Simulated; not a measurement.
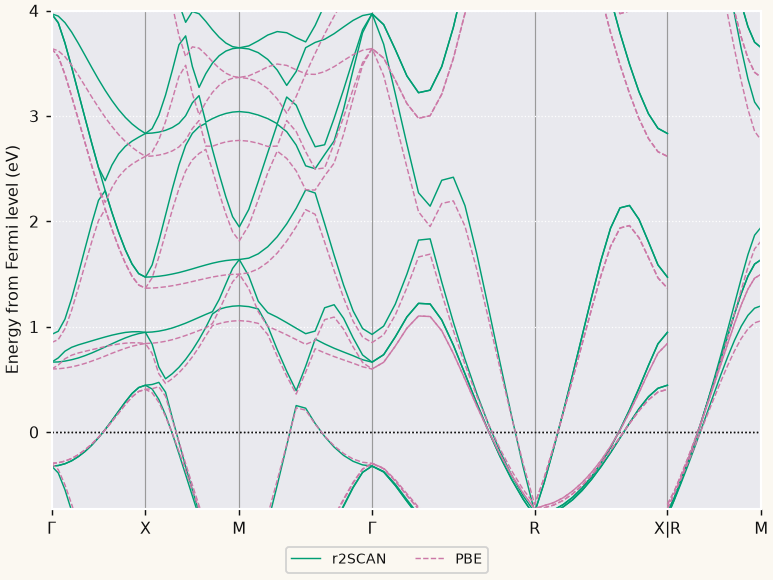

Band structures of Li, space group Pm-3n (No. 223), 8 atoms in the cell, by two methods on the same cell. Each is counted from its own Fermi level.

What changes from one method to the other?

Both give a metal. The 8 bands that come within 1 eV of the Fermi level differ by 0.12 eV on average and by 0.35 eV at most (at Γ).

Settings. r2SCAN: DFT r2SCAN, scalar-relativistic, plane waves, PAW, no spin polarisation, 8×8×8 k mesh, 500 eV cutoff, Gaussian smearing of 0.1 eV. PBE: DFT PBE, scalar-relativistic, plane waves, PAW, no spin polarisation, 8×8×8 k mesh, 420 eV cutoff, Gaussian smearing of 0.1 eV.

The structure is an invented one, so it need not be a known or stable phase.

Timing: of two timed runs behind this (inputs of 8 atoms), the shorter took 91 s of wall time and the longer 2.2 min, on 4 threads of Arm Neoverse V1. The hosts were shared, and the program was a development build.
